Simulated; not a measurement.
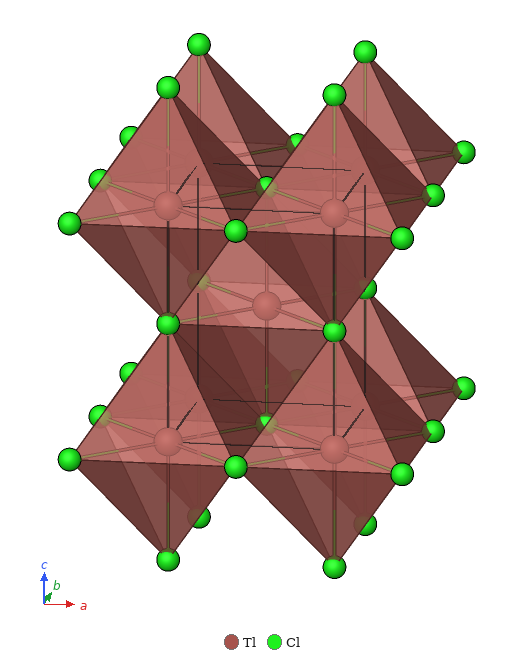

The image is a polyhedral drawing of a crystal, viewed slightly off an axis. The parallelepiped is the conventional unit cell. A few atoms beyond the faces are included.

TlCl, space group Immm (No. 71), a = 4.461 Å, b = 4.636 Å, c = 6.433 Å, α = 90.00°, β = 90.00°, γ = 90.00°. Its origin is a structure type filled with these elements by a generator (whether the compound takes this form wasn't checked). The cell was then strained or its atoms displaced on purpose. It went into a calculation with the program.

This one geometry was computed with an electronic-structure code (DFT, plane waves, PAW) at three levels of theory: HSE06, PBE and r2SCAN. It was relaxed with r2SCAN and then strained.

> How does the band gap change with the level of theory?

PBE: a gap of 2.34 eV, indirect; r2SCAN: a gap of 2.63 eV, indirect; HSE06: a gap of 3.08 eV, indirect.

> Collect the results in a table.

| level | cutoff (eV) | k-mesh of the run's cell | gap (eV) | pressure (GPa) |
| --- | --- | --- | --- | --- |
| HSE06 | 420 | 6×6×6 | 3.08 | 0.8 |
| PBE | 420 | 8×8×8 | 2.34 | 0.9 |
| r2SCAN | 500 | 8×8×8 | 2.63 | 0.0 |

Gaps are taken on the k-mesh, the band path or extra points of each run.

Wall time of the runs with 2 atoms in the input: PBE single point, 1.3 s; r2SCAN single point, 3.8 s; HSE06 single point, 40 s. They ran on 4 threads of Arm Neoverse V2. The times give a sense of scale, and aren't a controlled comparison. The hosts were shared with other jobs. The program was a development build.
